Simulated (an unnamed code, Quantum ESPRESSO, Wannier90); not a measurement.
# straight chain of alternating Al and N, spacing 1.73 Å: Wannier functions and conductance, part 3 of 5

Wanted: localised orbitals and the quantum conductance of this wire: straight chain of alternating Al and N, spacing 1.73 Å.

Quantum ESPRESSO 7.5 and Wannier90 3.1.0; plane-wave DFT, PBE, GBRV ultrasoft pseudopotentials; cross-check by the unnamed code with PAW datasets.

So far. Step 2 (Ground state): The run needed 10 iterations to bring the estimated error under 1e-07 Ry.

## Step 6: Wannier functions and transport

Level of this step: maximally localised Wannier functions and ballistic conductance; plane-wave DFT, PBE, GBRV ultrasoft pseudopotentials (Wannier90).

After disentangling and localising, transport_mode = bulk builds principal layers from hoppings within dist_cutoff and counts open channels.

Contents of wan.win:

```
num_wann = 8
num_bands = 18
num_iter = 200
num_print_cycles = 20
conv_tol = 1e-8
conv_window = 5
guiding_centres = true
dis_num_iter = 1500
dis_conv_tol = 1e-8
dis_win_min = -13.9034
dis_win_max = 6.0966
dis_froz_max = -1.4034
search_shells = 120
fermi_energy = -2.9034

transport = true
transport_mode = bulk
one_dim_axis = z
dist_cutoff = 17.21
dist_cutoff_mode = one_dim
tran_win_min = -4.0
tran_win_max = 2.0
tran_energy_step = 0.02

bands_plot = true
bands_num_points = 96
begin kpoint_path
G 0.0 0.0 0.0 Z 0.0 0.0 0.5
end kpoint_path

begin projections
Al:s;p
N:s;p
end projections

begin unit_cell_cart
ang
  8.0000000000 0.0000000000 0.0000000000
  0.0000000000 8.0000000000 0.0000000000
  0.0000000000 0.0000000000 3.4626000000
end unit_cell_cart

begin atoms_frac
  Al 0.0000000000 0.0000000000 0.0000000000
  N  0.0000000000 0.0000000000 0.5000000000
end atoms_frac

mp_grid = 1 1 10
begin kpoints
  0.0 0.0 0.0000000000
  0.0 0.0 0.1000000000
  0.0 0.0 0.2000000000
  0.0 0.0 0.3000000000
  0.0 0.0 0.4000000000
  0.0 0.0 0.5000000000
  0.0 0.0 0.6000000000
  0.0 0.0 0.7000000000
  0.0 0.0 0.8000000000
  0.0 0.0 0.9000000000
end kpoints
```

The run is started by

```bash
$ OMP_NUM_THREADS=1 wannier90.x wan > wan.run.log
```

The program printed:

```text
[banner, memory and clock lines left out]
+---------------------------------------------------+
             |                                                   |
             |                   WANNIER90                       |
             |                                                   |
             +---------------------------------------------------+
             |                                                   |
             |        Welcome to the Maximally-Localized         |
             |        Generalized Wannier Functions code         |
             |                             |
             |                                                   |
             |                                                   |
             |  Wannier90 Developer Group:                       |
             |    Giovanni Pizzi    (EPFL)                       |
             |    Valerio Vitale    (Cambridge)                  |
             |    David Vanderbilt  (Rutgers University)         |
             |    Nicola Marzari    (EPFL)                       |
             |    Ivo Souza         (Universidad del Pais Vasco) |
             |    Arash A. Mostofi  (Imperial College London)    |
             |    Jonathan R. Yates (University of Oxford)       |
             |                                                   |
             |  For the full list of Wannier90 3.x authors,      |
             |  please check the code documentation and the      |
             |  README on the GitHub page of the code            |
             |                                                   |
             |                                                   |
             |                                                   |
             |  [ref] "Wannier90 as a community code:            |
             |        new features and applications",            |
             |        165902 (2020).                             |
             |            |
             |                                                   |
             |  in any publications arising from the use of      |
             |                                                   |
             |  [ref] "Maximally Localized Generalised Wannier   |
             |         Functions for Composite Energy Bands"     |
             |         N. Marzari and D. Vanderbilt              |
             |         Phys. Rev. B 56 12847 (1997)              |
             |                                                   |
             |  [ref] "Maximally Localized Wannier Functions     |
             |         for Entangled Energy Bands"               |
             |         I. Souza, N. Marzari and D. Vanderbilt    |
             |         Phys. Rev. B 65 035109 (2001)             |
             |                                                   |
             |                                                   |
             | Copyright (c) 1996-2020                           |
             |        The Wannier90 Developer Group and          |
             |        individual contributors                    |
             |                                                   |
             |      Release: 3.1.0        5th March    2020      |
             |                                                   |
             | This program is free software; you can            |
             | redistribute it and/or modify it under the terms  |
             | of the GNU General Public License as published by |
             | the Free Software Foundation; either version 2 of |
             | the License, or (at your option) any later version|
             |                                                   |
             | This program is distributed in the hope that it   |
             | will be useful, but WITHOUT ANY WARRANTY; without |
             | even the implied warranty of MERCHANTABILITY or   |
             | FITNESS FOR A PARTICULAR PURPOSE. See the GNU     |
             | General Public License for more details.          |
             |                                                   |
             | You should have received a copy of the GNU General|
             | Public License along with this program; if not,   |
             | write to the Free Software Foundation, Inc.,      |
             | 675 Mass Ave, Cambridge, MA 02139, USA.           |
             |                                                   |
             +---------------------------------------------------+
[date or host left out]
             +---------------------------------------------------+

 ******************************************************************************
 * -> Using CODATA 2006 constant values                                       *
 *    (                      *
 * -> Using Bohr value from CODATA                                            *
 ******************************************************************************

 Running in serial (with parallel executable)

                                    ------
                                    SYSTEM
                                    ------

                              Lattice Vectors (Ang)
                    a_1     8.000000   0.000000   0.000000
                    a_2     0.000000   8.000000   0.000000
                    a_3     0.000000   0.000000   3.462600

                   Unit Cell Volume:     221.60640  (Ang^3)

                        Reciprocal-Space Vectors (Ang^-1)
                    b_1     0.785398   0.000000   0.000000
                    b_2     0.000000   0.785398   0.000000
                    b_3     0.000000   0.000000   1.814586

 *----------------------------------------------------------------------------*
 |   Site       Fractional Coordinate          Cartesian Coordinate (Ang)     |
 +----------------------------------------------------------------------------+
 | Al   1   0.00000   0.00000   0.00000   |    0.00000   0.00000   0.00000    |
 | N    1   0.00000   0.00000   0.50000   |    0.00000   0.00000   1.73130    |
 *----------------------------------------------------------------------------*
                                ------------
                                K-POINT GRID
                                ------------

             Grid size =  1 x  1 x 10      Total points =   10

 *---------------------------------- MAIN ------------------------------------*
 |  Number of Wannier Functions               :                 8             |
 |  Number of Objective Wannier Functions     :                 8             |
 |  Number of input Bloch states              :                18             |
[...]
Cycle:     20
[...]
Sum of centres and spreads (  1.756069, -2.228269,  6.957504 )    20.67914713

     20    -0.197E+00     1.6298150732       20.6791471344       0.39  <-- CONV
        O_D=      0.8456385 O_OD=      4.4829544 O_TOT=     20.6791471 <-- SPRD
 Delta: O_D=  0.1275469E-01 O_OD= -0.2093308E+00 O_TOT= -0.1965761E+00 <-- DLTA
 Cycle:     40
[...]
Sum of centres and spreads (  1.070773, -2.017981,  6.923055 )    19.75552221

     40    -0.437E-01     0.9655618393       19.7555222131       0.40  <-- CONV
        O_D=      0.4618291 O_OD=      3.9431389 O_TOT=     19.7555222 <-- SPRD
 Delta: O_D= -0.2749982E+00 O_OD=  0.2313223E+00 O_TOT= -0.4367591E-01 <-- DLTA
 Cycle:     60
[...]
Sum of centres and spreads (  0.705444, -0.059293,  6.925392 )    18.89666512

     60    -0.101E-02     0.2191885900       18.8966651186       0.41  <-- CONV
        O_D=      0.0335426 O_OD=      3.5125683 O_TOT=     18.8966651 <-- SPRD
 Delta: O_D=  0.7037054E-03 O_OD= -0.1712577E-02 O_TOT= -0.1008872E-02 <-- DLTA
 Cycle:     80
[...]
Sum of centres and spreads (  0.754550, -0.032930,  6.925276 )    18.88736188

     80    -0.337E-04     0.0962887654       18.8873618841       0.42  <-- CONV
        O_D=      0.0397486 O_OD=      3.4970590 O_TOT=     18.8873619 <-- SPRD
 Delta: O_D=  0.4130855E-04 O_OD= -0.7499846E-04 O_TOT= -0.3368991E-04 <-- DLTA
 Cycle:    100
[...]
Sum of centres and spreads (  0.767836, -0.028360,  6.925210 )    18.88548205

    100    -0.472E-04     0.5050433167       18.8854820480       0.43  <-- CONV
        O_D=      0.0419904 O_OD=      3.4929374 O_TOT=     18.8854820 <-- SPRD
 Delta: O_D= -0.4813656E-04 O_OD=  0.9861206E-06 O_TOT= -0.4715044E-04 <-- DLTA

 Writing checkpoint file wan.chk... done

 Cycle:    120
[...]
Sum of centres and spreads (  0.769795, -0.026762,  6.925208 )    18.88516654

    120    -0.301E-04     0.1444312402       18.8851665369       0.44  <-- CONV
        O_D=      0.0423095 O_OD=      3.4923029 O_TOT=     18.8851665 <-- SPRD
 Delta: O_D=  0.4245342E-04 O_OD= -0.7254156E-04 O_TOT= -0.3008814E-04 <-- DLTA
 Cycle:    140
[...]
Sum of centres and spreads (  0.770390, -0.024533,  6.925208 )    18.88507609

    140    -0.201E-05     0.1060201329       18.8850760897       0.45  <-- CONV
        O_D=      0.0424091 O_OD=      3.4921127 O_TOT=     18.8850761 <-- SPRD
 Delta: O_D=  0.3692470E-05 O_OD= -0.5704270E-05 O_TOT= -0.2011800E-05 <-- DLTA
 Cycle:    160
[...]
Sum of centres and spreads (  0.771270, -0.024103,  6.925207 )    18.88495587

    160    -0.825E-06     0.2139484606       18.8849558719       0.45  <-- CONV
        O_D=      0.0425758 O_OD=      3.4918259 O_TOT=     18.8849559 <-- SPRD
 Delta: O_D=  0.1145103E-06 O_OD= -0.9390203E-06 O_TOT= -0.8245100E-06 <-- DLTA
 Cycle:    180
[...]
Sum of centres and spreads (  0.771687, -0.023261,  6.925207 )    18.88489446

    180    -0.871E-06     0.1407160863       18.8848944634       0.46  <-- CONV
        O_D=      0.0426502 O_OD=      3.4916900 O_TOT=     18.8848945 <-- SPRD
 Delta: O_D= -0.4013816E-06 O_OD= -0.4696795E-06 O_TOT= -0.8710611E-06 <-- DLTA
 Cycle:    200
[...]
Sum of centres and spreads (  0.771883, -0.023142,  6.925207 )    18.88486733

    200    -0.640E-06     0.1214466916       18.8848673325       0.47  <-- CONV
        O_D=      0.0426871 O_OD=      3.4916260 O_TOT=     18.8848673 <-- SPRD
 Delta: O_D= -0.2265460E-06 O_OD= -0.4131459E-06 O_TOT= -0.6396919E-06 <-- DLTA

 Writing checkpoint file wan.chk... done

 Final State
  WF centre and spread    1  (  0.254010, -1.012984,  0.000001 )     2.04378859
  WF centre and spread    2  (  0.017398, -0.028816,  1.731301 )     4.61001531
  WF centre and spread    3  ( -1.165020, -0.013897,  0.000002 )     2.22860779
  WF centre and spread    4  (  0.183997,  1.063685,  0.000002 )     2.08698809
  WF centre and spread    5  (  1.481921, -0.032406, -0.000002 )     5.06183069
  WF centre and spread    6  (  0.000479, -0.000056,  1.731303 )     0.88971601
  WF centre and spread    7  ( -0.000897,  0.000000,  1.731301 )     0.98279643
  WF centre and spread    8  ( -0.000005,  0.001331,  1.731298 )     0.98112443
  Sum of centres and spreads (  0.771883, -0.023142,  6.925207 )    18.88486733

         Spreads (Ang^2)       Omega I      =    15.350554226
        ================       Omega D      =     0.042687078
                               Omega OD     =     3.491626029
    Final Spread (Ang^2)       Omega Total  =    18.884867332

 Writing checkpoint file wan.chk... done

 *---------------------------------------------------------------------------*
 |                               PLOTTING                                    |
 *---------------------------------------------------------------------------*

 Translated centres
    translation centre in fractional coordinate:  0.000000  0.000000  0.250000
  WF centre     1  (  0.254010, -1.012984,  0.000001 )
  WF centre     2  (  0.017398, -0.028816,  1.731301 )
  WF centre     3  ( -1.165020, -0.013897,  0.000002 )
  WF centre     4  (  0.183997,  1.063685,  0.000002 )
  WF centre     5  (  1.481921, -0.032406, -0.000002 )
  WF centre     6  (  0.000479, -0.000056,  1.731303 )
  WF centre     7  ( -0.000897,  0.000000,  1.731301 )
  WF centre     8  ( -0.000005,  0.001331,  1.731298 )

 Calculating interpolated band-structure

 *---------------------------------------------------------------------------*
 |                              TRANSPORT                                    |
 *---------------------------------------------------------------------------*

 Calculation of Quantum Conductance and DoS: bulk mode

 Maximum imaginary part of the real-space Hamiltonian:     0.025845

     Maximum real part of the real-space Hamiltonian at each lattice point
            Lattice point R           Max |H_ij(R)|
                  -6                     0.000000
                  -5                     0.003128
                  -4                     0.039828
                  -3                     0.062514
                  -2                     0.133160
                  -1                     1.351886
                   0                     6.553748
                   1                     1.351886
                   2                     0.133160
                   3                     0.062514
                   4                     0.039828
                   5                     0.003128
                   6                     0.000000

 Number of unit cells inside the principal layer:     5
 Number of Wannier Functions inside the principal layer:    40

 Calculating quantum conductance and density of states... done

 All done: wannier90 exiting
[key lines of the parts left out:]
|  Fermi energy (eV)                         :            -2.903             |
```

This step gave:

```
lead channels at the Fermi level, one spin                                        : 0
total spread                                                                      : 18.88 Å²
gauge-invariant spread                                                            : 15.35 Å²
largest misfit to plane-wave levels between mesh points, inside the frozen window : 0.001690 eV
```

Per spin. Table of quantum conductance of the perfect wire, open channels by energy, zero at the Fermi level:

| energy (eV) | quantum conductance of the perfect wire, open channels |
| --- | --- |
| -4.000 | 1.000 |
| -3.500 | 5.0e-9 |
| -3.000 | 0 |
| -2.500 | 0 |
| -2.000 | 2 |
| -1.500 | 2 |
| -1.020 | 1.0e-9 |
| -0.500 | 0 |
| 0.000 | 0 |
| 0.500 | 4.0e-9 |
| 1.000 | 1.000 |
| 1.500 | 1 |
| 2.000 | 1 |

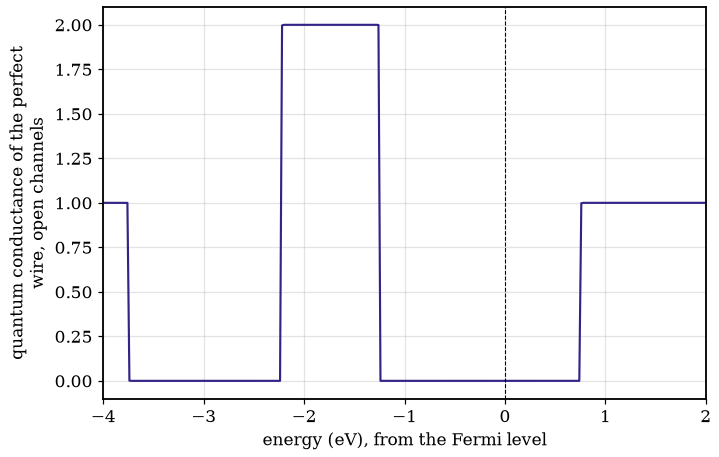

Quantum conductance of the perfect wire, open channels against energy.

Wannier functions:

| no. | x (Å) | y (Å) | z (Å) | spread (Å²) |
| --- | --- | --- | --- | --- |
| 1 | 0.254 | -1.013 | 1.00e-6 | 2.044 |
| 2 | 0.0174 | -0.02882 | 1.731 | 4.61 |
| 3 | -1.165 | -0.0139 | 2.00e-6 | 2.229 |
| 4 | 0.184 | 1.064 | 2.00e-6 | 2.087 |
| 5 | 1.482 | -0.03241 | -2.00e-6 | 5.062 |
| 6 | 4.79e-4 | -5.60e-5 | 1.731 | 0.8897 |
| 7 | -8.97e-4 | 0 | 1.731 | 0.9828 |
| 8 | -5.00e-6 | 0.001331 | 1.731 | 0.9811 |

Electronic bands along the path, in eV, zero at the Fermi level; v1 is the highest filled band, c1 the lowest empty one:

| point | v3 | v2 | v1 | c1 | c2 | c3 | c4 |
| --- | --- | --- | --- | --- | --- | --- | --- |
| Γ | -3.75 | -2.22 | -2.22 | 0.75 | 4.67 | 4.78 | 5.21 |
| Z | -6.14 | -1.25 | -1.25 | 3.10 | 3.10 | 3.96 | 5.84 |

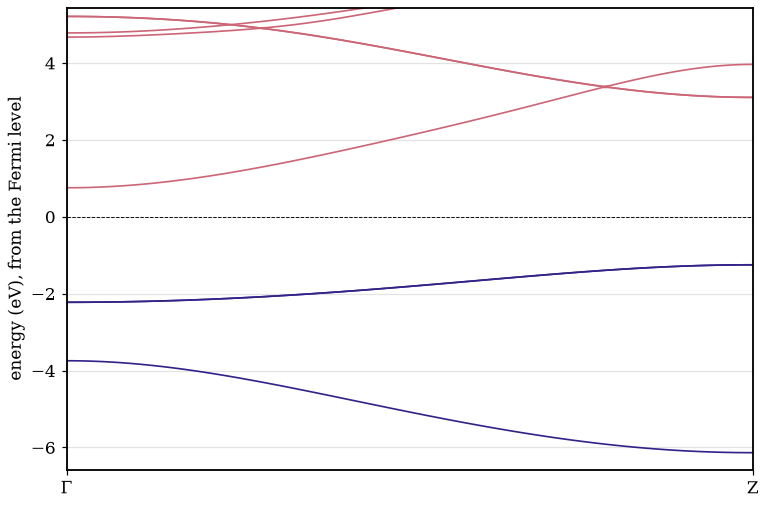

Electronic bands along the path; lines of filled and empty bands in two colours.

Bands and channels are those of the Wannier model: bands that were not projected, and all outside the frozen window, are missing or only approximate.

## Step 7: Neighbour list from wannier90 -pp, with dist_cutoff = 4.16

A sensitivity test on the input.

wan_w.win, as its differences from the input of step 6:

```diff
@@ -18,3 +18,3 @@
 one_dim_axis = z
-dist_cutoff = 17.21
+dist_cutoff = 4.16
 dist_cutoff_mode = one_dim
```

The run is started by

```bash
$ OMP_NUM_THREADS=1 wannier90.x -pp wan_w > wan_w.pp.log
```

Hardware: 1 MPI rank.

## Step 8: Overlaps and projections

The same post-processing, on the changed run.

Contents of wan_w.p2w.in:

```
&inputpp
  prefix = 'nscf'
  outdir = './out'
  seedname = 'wan_w'
  write_mmn = .true.
  write_amn = .true.
  write_unk = .false.
/
```

The run is started by

```bash
$ OMP_NUM_THREADS=1 mpirun -n 2 pw2wannier90.x -in wan_w.p2w.in > wan_w.p2w.out
```

Hardware: 2 MPI ranks.

(Continued in part 4 of 5.)

[Logs are printed without paths, hosts, clocks, repeated set-up lines and the standing remarks that a program may print on its own settings, such as how far it seeks lower states.]

[Hosts, paths, dates, database ids (printed as entryN), source tags and the programs' standing remarks are cut or masked in the printed files.]

[Maps of the electrostatic potential energy from the unnamed code leave out the sawtooth potential of an applied field or a dipole correction, so their vacuum need not be flat; planar profiles and work functions include it.]
